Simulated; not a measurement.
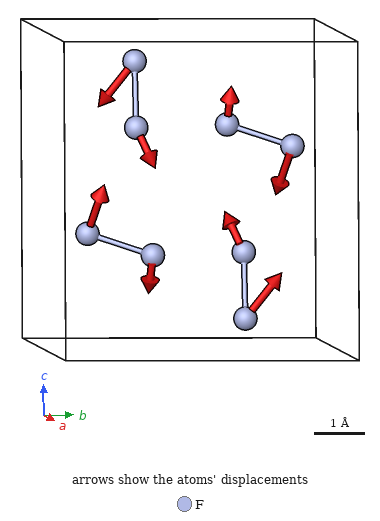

One vibrational mode of solid F (a generated structure) at the zone centre. The red arrows give the relative displacements of the atoms. Style: ball-and-stick. Shown: the cell of the calculation, slightly off an axis.

All numbers below come from an electronic-structure code, DFT PBE+D3(BJ), scalar-relativistic, plane waves, PAW. Settings: plane-wave cutoff 420 eV; k-point mesh 6 × 4 × 4; occupations fixed; no spin polarisation.

Frequencies are those without the non-analytic (LO–TO) term.

What mode is this, and where does it lie in the spectrum?

Answer. This is the A_g mode at 54 cm⁻¹, optical level 7 of 19, counted from below (close levels taken together), Raman-active by symmetry. Atoms of one kind move against one another, with no net shift of their sublattice; the F–F bond lengths don't change to first order, so for these it is a bending, tilting or sliding motion.

Time and hardware: the PBE+D3(BJ) phonon run behind this took 4.7 min on 4 threads of Arm Neoverse V2, with a peak memory of 1.3 GiB. The host was shared with other jobs. The program was a development build.
